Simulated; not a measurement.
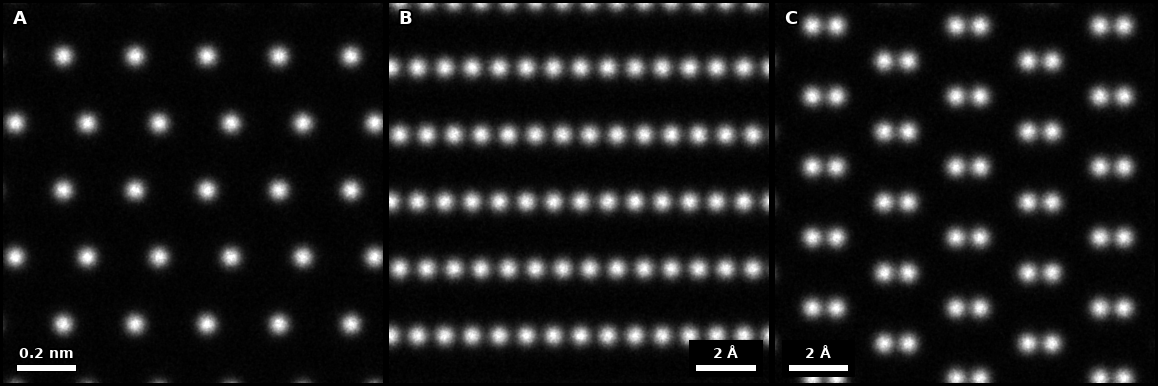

Three views of Al (P6_3/mmc, No. 194) along different zone axes. Simulation: incoherent imaging, intensity Z^1.7 per atom, probe width 0.50 Å, thin sample. The probe carries 15 % of its weight in a tail 2.5 times as wide. Shot noise was added. Structure: the geometry relaxed with DFT, r2SCAN, plane waves (500 eV) with PAW, scalar-relativistic; the starting structure was generated, so it need not be a known form of this composition.

```yaml
crystal:
  lattice:
    - [2.83971, 0.00000, 0.00000]
    - [-1.41985, 2.45926, 0.00000]
    - [0.00000, 0.00000, 4.58414]
  atoms:
    - { symbol: Al, position: [0.33333, 0.66667, 0.25000] }
    - { symbol: Al, position: [0.66667, 0.33333, 0.75000] }
```

**Match the panels to the zone axes [100], [101] and [310].**

A is [100]: projected cell 2.46 × 4.58 Å, 90°, plane group p2mg. B is [310]: projected cell 0.93 × 4.58 Å, 90°. C is [101]: projected cell 2.41 × 2.74 Å, 116°, plane group c2mm.

Cost: the r2SCAN relaxation behind this (2 atoms in its input) took 19 s (wall time) on one thread of Intel Xeon Platinum 8259CL (Skylake/Cascade Lake). The host was shared, and the program was a development build.
